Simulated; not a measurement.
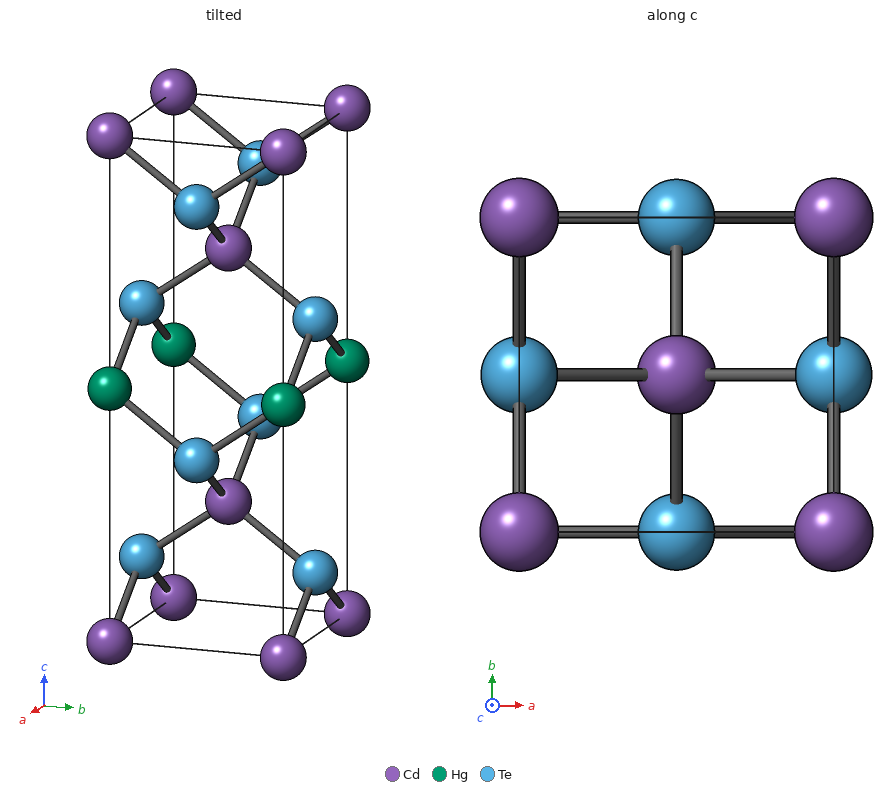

The figure gives a ball-and-stick picture of the atoms, viewed slightly off an axis and along the c axis. The conventional unit cell is drawn as a box.

Cd$_{3}$HgTe$_{4}$, space group P-4m2 (No. 115), a = 4.69 Å, b = 4.69 Å, c = 13.24 Å, α = 90.00°, β = 90.00°, γ = 90.00°.

Computed with DFT PBE, scalar-relativistic, plane waves, PAW. Settings: wavefunction cutoff 420 eV, k-point mesh 8×8×4, Gaussian smearing of 0.01 eV, no spin polarisation.

**What is the band gap, if any?**

A semiconductor at this level, with a gap of 0.18 eV on the k-mesh (the true edges may lie between mesh points, so the gap can be somewhat smaller).

Origin of the cell: a structure type filled with these elements by a generator (whether the compound takes this form wasn't checked). Earlier steps of the study, as a rule a relaxation of our own, may have changed the cell and positions, so they can lie some per cent off the listed ones. The program was used for an electronic-structure calculation on it.

The PBE phonon run behind this needed 15 min on 4 threads of Arm Neoverse V1, with a peak memory of 4.9 GiB. The command was `dft run input.yaml --threads 4 --pin off --max-ram 8192MiB --backend cpu --events-out ev --progress --plain --runs-dir out`. The host was shared, so the time is rough. The program was a development build.
